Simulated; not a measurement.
Single-point calculation, with input and output: Al96N96 (part 2 of 2)

The same run, continued: Al96N96 (P6₃mc, 192 atoms in the cell); DFT, r2SCAN, PAW, plane waves; cutoff 500 eV, 1×1×1 k-mesh, Fermi–Dirac smearing of 0.01 eV. The structure was built on a prototype by a generator.

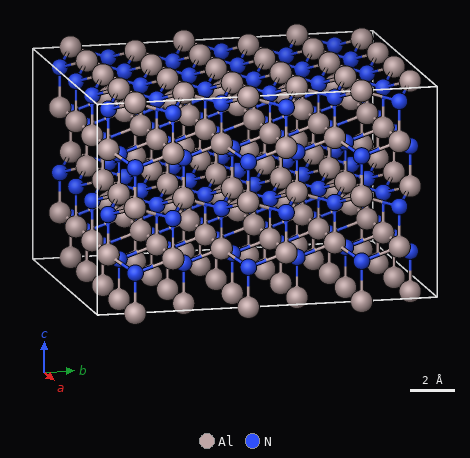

Figure 1. The input geometry (ball-and-stick view of the cell of the calculation, seen slightly off an axis).

### Log, continued
```
--- Forces (eV/Å), atoms counted from 1 ---
  atom   1  Al     0.00013381    -0.00018755     0.01284553
  atom   2  Al     0.00013366    -0.00018798     0.01284503
  atom   3  Al     0.00013284     0.00014791     0.01283530
  atom   4  Al     0.00013314     0.00014718     0.01283564
  atom   5  Al     0.00013278    -0.00018767     0.01284594
  atom   6  Al     0.00013249    -0.00018770     0.01284560
  atom   7  Al     0.00013264     0.00014674     0.01283635
  atom   8  Al     0.00013356     0.00014683     0.01283601
  atom   9  Al     0.00013308    -0.00001872     0.01284891
  atom  10  Al     0.00013319    -0.00001872     0.01284948
  atom  11  Al     0.00013367    -0.00018778     0.01284535
  atom  12  Al     0.00013292    -0.00018788     0.01284610
  atom  13  Al     0.00013323    -0.00018838     0.01284525
  atom  14  Al     0.00013356    -0.00018801     0.01284559
  atom  15  Al     0.00013373     0.00014719     0.01283585
  atom  16  Al     0.00013243     0.00014741     0.01283614
  atom  17  Al     0.00013309    -0.00001831     0.01284945
  atom  18  Al     0.00013391    -0.00001878     0.01284878
  atom  19  Al     0.00013256    -0.00018768     0.01284604
  atom  20  Al     0.00013368    -0.00018772     0.01284551
  atom  21  Al     0.00013275     0.00014713     0.01283590
  atom  22  Al     0.00013307     0.00014763     0.01283611
  atom  23  Al     0.00013311    -0.00001941     0.01284959
  atom  24  Al     0.00013311    -0.00001825     0.01284956
  atom  25  Al     0.00013293    -0.00018781     0.01284574
  atom  26  Al     0.00013302    -0.00018819     0.01284531
  atom  27  Al     0.00013335     0.00014764     0.01283596
  atom  28  Al     0.00013341     0.00014673     0.01283660
  atom  29  Al     0.00013355    -0.00001882     0.01284895
  atom  30  Al     0.00013230    -0.00001801     0.01284911
  atom  31  Al     0.00013305    -0.00018796     0.01284603
  atom  32  Al     0.00013290    -0.00018837     0.01284527
  atom  33  Al     0.00013311     0.00014742     0.01283631
  atom  34  Al     0.00013343     0.00014707     0.01283607
  atom  35  Al     0.00013338    -0.00001886     0.01284853
  atom  36  Al     0.00013285    -0.00001843     0.01284877
  atom  37  Al     0.00013301    -0.00001896     0.01284906
  atom  38  Al     0.00013335    -0.00001874     0.01284969
  atom  39  Al     0.00013333    -0.00018834     0.01284595
  atom  40  Al     0.00013310    -0.00018755     0.01284527
  atom  41  Al     0.00013348     0.00014762     0.01283650
  atom  42  Al     0.00013329     0.00014754     0.01283576
  atom  43  Al     0.00013356    -0.00001836     0.01284926
  atom  44  Al     0.00013322    -0.00001880     0.01284928
  atom  45  Al     0.00013339     0.00014776     0.01283579
  atom  46  Al     0.00013293     0.00014755     0.01283609
  atom  47  Al     0.00013253    -0.00001881     0.01284881
  atom  48  Al     0.00013340    -0.00001869     0.01284877
  atom  49  Al     0.00027416     0.00018244     0.01282799
  atom  50  Al     0.00027422     0.00018253     0.01282714
  atom  51  Al     0.00027455     0.00018295     0.01282819
  atom  52  Al     0.00027436     0.00018296     0.01282774
  atom  53  Al     0.00027490     0.00001666     0.01281454
  atom  54  Al     0.00027474     0.00001678     0.01281415
  atom  55  Al     0.00027382     0.00035174     0.01282413
  atom  56  Al     0.00027413     0.00035185     0.01282376
  atom  57  Al     0.00027375     0.00018245     0.01282768
  atom  58  Al     0.00027417     0.00018271     0.01282712
  atom  59  Al     0.00027375     0.00001695     0.01281477
  atom  60  Al     0.00027410     0.00001644     0.01281361
  atom  61  Al     0.00027448     0.00035239     0.01282385
  atom  62  Al     0.00027402     0.00035156     0.01282399
  atom  63  Al     0.00027476     0.00018270     0.01282728
  atom  64  Al     0.00027379     0.00018277     0.01282780
  atom  65  Al     0.00027438     0.00001681     0.01281443
  atom  66  Al     0.00027406     0.00001731     0.01281422
  atom  67  Al     0.00027435     0.00018310     0.01282811
  atom  68  Al     0.00027410     0.00018316     0.01282707
  atom  69  Al     0.00027464     0.00001684     0.01281409
  atom  70  Al     0.00027453     0.00001636     0.01281410
  atom  71  Al     0.00027410     0.00035211     0.01282476
  atom  72  Al     0.00027426     0.00035186     0.01282408
  atom  73  Al     0.00027407     0.00018256     0.01282767
  atom  74  Al     0.00027446     0.00018314     0.01282740
  atom  75  Al     0.00027426     0.00001581     0.01281466
  atom  76  Al     0.00027439     0.00001658     0.01281415
  atom  77  Al     0.00027343     0.00035188     0.01282481
  atom  78  Al     0.00027363     0.00035147     0.01282339
  atom  79  Al     0.00027371     0.00001715     0.01281446
  atom  80  Al     0.00027364     0.00001684     0.01281429
  atom  81  Al     0.00027443     0.00035211     0.01282383
  atom  82  Al     0.00027443     0.00035128     0.01282428
  atom  83  Al     0.00027430     0.00018284     0.01282731
  atom  84  Al     0.00027387     0.00018289     0.01282743
  atom  85  Al     0.00027437     0.00001649     0.01281444
  atom  86  Al     0.00027386     0.00001697     0.01281384
  atom  87  Al     0.00027492     0.00035240     0.01282446
  atom  88  Al     0.00027449     0.00035188     0.01282371
  atom  89  Al     0.00027389     0.00018258     0.01282761
  atom  90  Al     0.00027491     0.00018313     0.01282731
  atom  91  Al     0.00027380     0.00001623     0.01281489
  atom  92  Al     0.00027451     0.00001675     0.01281447
  atom  93  Al     0.00027403     0.00035163     0.01282460
  atom  94  Al     0.00027412     0.00035176     0.01282419
  atom  95  Al     0.00027460     0.00035169     0.01282467
  atom  96  Al     0.00027477     0.00035145     0.01282328
  atom  97  N     -0.00015924    -0.00001797    -0.01253429
  atom  98  N     -0.00015901    -0.00001801    -0.01253428
  atom  99  N     -0.00015886    -0.00001782    -0.01253443
  atom 100  N     -0.00015877    -0.00001788    -0.01253433
  atom 101  N     -0.00015886    -0.00015490    -0.01249993
  atom 102  N     -0.00015865    -0.00015508    -0.01249971
  atom 103  N     -0.00015904     0.00016681    -0.01249773
  atom 104  N     -0.00015904     0.00016678    -0.01249757
  atom 105  N     -0.00015905    -0.00001805    -0.01253452
  atom 106  N     -0.00015932    -0.00001800    -0.01253429
  atom 107  N     -0.00015894    -0.00015506    -0.01249960
  atom 108  N     -0.00015892    -0.00015515    -0.01250014
  atom 109  N     -0.00015911     0.00016694    -0.01249753
  atom 110  N     -0.00015897     0.00016710    -0.01249756
  atom 111  N     -0.00015887    -0.00001808    -0.01253449
  atom 112  N     -0.00015859    -0.00001804    -0.01253436
  atom 113  N     -0.00015918    -0.00015528    -0.01250022
  atom 114  N     -0.00015905    -0.00015519    -0.01249996
  atom 115  N     -0.00015904    -0.00001785    -0.01253452
  atom 116  N     -0.00015906    -0.00001789    -0.01253442
  atom 117  N     -0.00015879    -0.00015507    -0.01249986
  atom 118  N     -0.00015904    -0.00015497    -0.01249969
  atom 119  N     -0.00015903     0.00016688    -0.01249715
  atom 120  N     -0.00015895     0.00016684    -0.01249785
  atom 121  N     -0.00015913    -0.00001787    -0.01253417
  atom 122  N     -0.00015913    -0.00001817    -0.01253459
  atom 123  N     -0.00015889    -0.00015524    -0.01249984
  atom 124  N     -0.00015902    -0.00015531    -0.01249971
  atom 125  N     -0.00015885     0.00016655    -0.01249765
  atom 126  N     -0.00015893     0.00016677    -0.01249769
  atom 127  N     -0.00015914    -0.00015486    -0.01249989
  atom 128  N     -0.00015912    -0.00015501    -0.01249982
  atom 129  N     -0.00015899     0.00016690    -0.01249740
  atom 130  N     -0.00015924     0.00016711    -0.01249733
  atom 131  N     -0.00015880    -0.00001806    -0.01253413
  atom 132  N     -0.00015876    -0.00001803    -0.01253455
  atom 133  N     -0.00015905    -0.00015507    -0.01249996
  atom 134  N     -0.00015893    -0.00015523    -0.01250018
  atom 135  N     -0.00015882     0.00016685    -0.01249772
  atom 136  N     -0.00015893     0.00016700    -0.01249755
  atom 137  N     -0.00015909    -0.00001797    -0.01253402
  atom 138  N     -0.00015931    -0.00001793    -0.01253455
  atom 139  N     -0.00015904    -0.00015517    -0.01249964
  atom 140  N     -0.00015911    -0.00015520    -0.01249980
  atom 141  N     -0.00015901     0.00016665    -0.01249792
  atom 142  N     -0.00015891     0.00016670    -0.01249737
  atom 143  N     -0.00015907     0.00016668    -0.01249778
  atom 144  N     -0.00015903     0.00016670    -0.01249776
  atom 145  N     -0.00024848    -0.00033086    -0.01248352
  atom 146  N     -0.00024844    -0.00033099    -0.01248398
  atom 147  N     -0.00024857    -0.00000884    -0.01248587
  atom 148  N     -0.00024838    -0.00000903    -0.01248590
  atom 149  N     -0.00024810    -0.00033084    -0.01248382
  atom 150  N     -0.00024816    -0.00033086    -0.01248388
  atom 151  N     -0.00024824    -0.00000872    -0.01248599
  atom 152  N     -0.00024825    -0.00000888    -0.01248619
  atom 153  N     -0.00024831    -0.00014600    -0.01252054
  atom 154  N     -0.00024827    -0.00014606    -0.01252055
  atom 155  N     -0.00024851    -0.00033088    -0.01248388
  atom 156  N     -0.00024842    -0.00033085    -0.01248363
  atom 157  N     -0.00024850    -0.00033085    -0.01248361
  atom 158  N     -0.00024846    -0.00033071    -0.01248379
  atom 159  N     -0.00024840    -0.00000884    -0.01248584
  atom 160  N     -0.00024867    -0.00000915    -0.01248608
  atom 161  N     -0.00024837    -0.00014611    -0.01252065
  atom 162  N     -0.00024835    -0.00014623    -0.01252065
  atom 163  N     -0.00024844    -0.00033074    -0.01248411
  atom 164  N     -0.00024842    -0.00033068    -0.01248371
  atom 165  N     -0.00024824    -0.00000903    -0.01248607
  atom 166  N     -0.00024830    -0.00000881    -0.01248582
  atom 167  N     -0.00024834    -0.00014627    -0.01252025
  atom 168  N     -0.00024839    -0.00014606    -0.01252046
  atom 169  N     -0.00024828    -0.00033077    -0.01248351
  atom 170  N     -0.00024838    -0.00033090    -0.01248374
  atom 171  N     -0.00024851    -0.00000870    -0.01248605
  atom 172  N     -0.00024852    -0.00000916    -0.01248604
  atom 173  N     -0.00024830    -0.00014623    -0.01252079
  atom 174  N     -0.00024839    -0.00014603    -0.01252066
  atom 175  N     -0.00024847    -0.00033081    -0.01248379
  atom 176  N     -0.00024851    -0.00033084    -0.01248386
  atom 177  N     -0.00024843    -0.00000907    -0.01248607
  atom 178  N     -0.00024839    -0.00000886    -0.01248602
  atom 179  N     -0.00024834    -0.00014627    -0.01252036
  atom 180  N     -0.00024842    -0.00014617    -0.01252077
  atom 181  N     -0.00024842    -0.00014607    -0.01252090
  atom 182  N     -0.00024842    -0.00014598    -0.01252051
  atom 183  N     -0.00024837    -0.00033074    -0.01248432
  atom 184  N     -0.00024848    -0.00033074    -0.01248365
  atom 185  N     -0.00024826    -0.00000902    -0.01248604
  atom 186  N     -0.00024834    -0.00000878    -0.01248587
  atom 187  N     -0.00024841    -0.00014603    -0.01252038
  atom 188  N     -0.00024862    -0.00014607    -0.01252060
  atom 189  N     -0.00024845    -0.00000916    -0.01248615
  atom 190  N     -0.00024837    -0.00000879    -0.01248612
  atom 191  N     -0.00024863    -0.00014629    -0.01252052
  atom 192  N     -0.00024836    -0.00014621    -0.01252076
  max |Σ_I F_I| component: 3.16e-2 eV/Å
--- Band table (eV) ---
  k-point 0: bands = ["-8.9592", "-8.7872", "-8.6723", "-8.5103", "-8.5052", "-8.4608", "-8.3457", "-8.2399", "-8.2042", "-8.1498", ... 366 levels left out ..., "6.4640", "6.5044", "6.5262", "6.5367", "6.6050", "6.6140", "6.6554", "6.6791", "12.2483", "12.6404", "12.7010", "12.7207", "12.8434", "12.8602", "13.0373", "13.0439", "13.0843", "13.0871", "13.1006", "13.1052", "13.1077", "13.1354", "13.1469", "13.1901", "13.2241", "13.2437", "13.4108", "13.4236", "13.4459",
      "13.4511", "13.4541", "13.4651", "13.5041", "13.5145", "13.5388", "13.5697", "13.5759", "13.5793", "13.5797", "13.5827", "13.5854", "13.6274", "13.7139", "13.7140", "13.7646", "13.7928", "13.7975", "13.8185", "13.8294", "13.8358", "13.8646", "13.8734", "13.8850", "13.9036", "13.9424", "13.9687", "13.9742", "13.9858", "13.9913", "14.0231", "14.0273", "14.0508", "14.0707", "14.1382", "14.1452", "14.1603", "14.1649", "14.1778", "14.2284",
      "14.2879", "14.3073", "14.3153", "14.3260", "14.3504", "14.4203", "14.4450", "14.5510", "14.5819", "14.5897", "14.6214", "14.6271", "14.6434", "14.6577", "14.6737", "14.7128", "14.7683", "14.7977", "14.8759", "14.9584", "14.9619", "14.9871", "14.9981", "15.0147", "15.1031", "15.1943", "15.2206", "15.2467", "15.2971", "15.3431", "15.4950", "15.5183", "15.5743", "15.6911", "15.8576", "15.8597", "15.8781", "15.9354", "15.9879", "16.0053",
      "16.0295", "16.0789", "16.1189", "16.1226", "16.1707", "16.1798", "16.1823", "16.2235", "16.2383", "16.2385", "16.2631", "16.2699", "16.3273", "16.3549", "16.3998", "16.4997", "16.5070", "16.5300", "16.5837", "16.5843", "16.6038", "16.6218", "16.6748", "16.6811", "16.6822", "16.6949", "16.7221", "16.7651", "16.7668", "16.7763", "16.7840", "16.7846", "16.8008", "16.8032", "16.8061", "16.8200", "16.8220", "16.8224", "16.8248", "16.8499",
      "16.8519", "16.8634", "16.8758", "16.9094", "17.0895", "17.1060", "17.2219", "17.2290", "17.2307", "17.2681", "17.2723", "17.3005", "17.3283", "17.3621", "17.3673", "17.3751", "17.3767", "17.3929", "17.4259", "17.4326", "17.4345", "17.5195", "17.5268", "17.5295", "17.5417", "17.5455", "17.5456", "17.5847", "17.6011", "17.6028", "17.6075", "17.6123", "17.6238", "17.6970", "17.7117", "17.7220", "17.7442", "17.7508", "17.7617", "17.7637",
      "17.7724", "17.7957", "17.7984", "17.8014", "17.8576", "17.9288", "17.9741", "18.0093", "18.0535", "18.1480", "18.4199"]
--- Löwdin populations: 192 sites ---
  site symbol       q [e]
     0     Al      1.8506
     1     Al      1.8506
     2     Al      1.8506
     3     Al      1.8506
     4     Al      1.8506
     5     Al      1.8506
     6     Al      1.8506
     7     Al      1.8506
     8     Al      1.8506
     9     Al      1.8506
    10     Al      1.8506
    11     Al      1.8506
    12     Al      1.8506
    13     Al      1.8506
    14     Al      1.8506
    15     Al      1.8506
    16     Al      1.8506
    17     Al      1.8506
    18     Al      1.8506
    19     Al      1.8506
    20     Al      1.8506
    21     Al      1.8506
    22     Al      1.8506
    23     Al      1.8506
    24     Al      1.8506
    25     Al      1.8506
    26     Al      1.8506
    27     Al      1.8506
    28     Al      1.8506
    29     Al      1.8506
    30     Al      1.8506
    31     Al      1.8506
    32     Al      1.8506
    33     Al      1.8506
    34     Al      1.8506
    35     Al      1.8506
    36     Al      1.8506
    37     Al      1.8506
    38     Al      1.8506
    39     Al      1.8506
    40     Al      1.8506
    41     Al      1.8506
    42     Al      1.8506
    43     Al      1.8506
    44     Al      1.8506
    45     Al      1.8506
    46     Al      1.8506
    47     Al      1.8506
    48     Al      1.8506
    49     Al      1.8506
    50     Al      1.8506
    51     Al      1.8506
    52     Al      1.8506
    53     Al      1.8506
    54     Al      1.8506
    55     Al      1.8506
    56     Al      1.8506
    57     Al      1.8506
    58     Al      1.8506
    59     Al      1.8506
    60     Al      1.8506
    61     Al      1.8506
    62     Al      1.8506
    63     Al      1.8506
    64     Al      1.8506
    65     Al      1.8506
    66     Al      1.8506
    67     Al      1.8506
    68     Al      1.8506
    69     Al      1.8506
    70     Al      1.8506
    71     Al      1.8506
    72     Al      1.8506
    73     Al      1.8506
    74     Al      1.8506
    75     Al      1.8506
    76     Al      1.8506
    77     Al      1.8506
    78     Al      1.8506
    79     Al      1.8506
    80     Al      1.8506
    81     Al      1.8506
    82     Al      1.8506
    83     Al      1.8506
    84     Al      1.8506
    85     Al      1.8506
    86     Al      1.8506
    87     Al      1.8506
    88     Al      1.8506
    89     Al      1.8506
    90     Al      1.8506
    91     Al      1.8506
    92     Al      1.8506
    93     Al      1.8506
    94     Al      1.8506
    95     Al      1.8506
    96      N      6.0790
    97      N      6.0790
    98      N      6.0790
    99      N      6.0790
   100      N      6.0790
   101      N      6.0790
   102      N      6.0790
   103      N      6.0790
   104      N      6.0790
   105      N      6.0790
   106      N      6.0790
   107      N      6.0790
   108      N      6.0790
   109      N      6.0790
   110      N      6.0790
   111      N      6.0790
   112      N      6.0790
   113      N      6.0790
   114      N      6.0790
   115      N      6.0790
   116      N      6.0790
   117      N      6.0790
   118      N      6.0790
   119      N      6.0790
   120      N      6.0790
   121      N      6.0790
   122      N      6.0790
   123      N      6.0790
   124      N      6.0790
   125      N      6.0790
   126      N      6.0790
   127      N      6.0790
   128      N      6.0790
   129      N      6.0790
   130      N      6.0790
   131      N      6.0790
   132      N      6.0790
   133      N      6.0790
   134      N      6.0790
   135      N      6.0790
   136      N      6.0790
   137      N      6.0790
   138      N      6.0790
   139      N      6.0790
   140      N      6.0790
   141      N      6.0790
   142      N      6.0790
   143      N      6.0790
   144      N      6.0790
   145      N      6.0790
   146      N      6.0790
   147      N      6.0790
   148      N      6.0790
   149      N      6.0790
   150      N      6.0790
   151      N      6.0790
   152      N      6.0790
   153      N      6.0790
   154      N      6.0790
   155      N      6.0790
   156      N      6.0790
   157      N      6.0790
   158      N      6.0790
   159      N      6.0790
   160      N      6.0790
   161      N      6.0790
   162      N      6.0790
   163      N      6.0790
   164      N      6.0790
   165      N      6.0790
   166      N      6.0790
   167      N      6.0790
   168      N      6.0790
   169      N      6.0790
   170      N      6.0790
   171      N      6.0790
   172      N      6.0790
   173      N      6.0790
   174      N      6.0790
   175      N      6.0790
   176      N      6.0790
   177      N      6.0790
   178      N      6.0790
   179      N      6.0790
   180      N      6.0790
   181      N      6.0790
   182      N      6.0790
   183      N      6.0790
   184      N      6.0790
   185      N      6.0790
   186      N      6.0790
   187      N      6.0790
   188      N      6.0790
   189      N      6.0790
   190      N      6.0790
   191      N      6.0790
  spilling = 0.008791 (of n_electrons = 768.000000)
```

### Summary

- outcome: converged
- space group (tolerance 0.01 Å): P6₃mc (186)
- electrons treated: 768
- free energy: −89134.5346 eV
- Fermi energy: 9.464 eV
- largest force (length of the vector): 0.013 eV/Å
- wall time: 15 s (CPU time 43 s)
- peak memory: 6.4 GiB

### Remarks

The k-point mesh may be coarse for a cell of this size, so the results may not be converged.
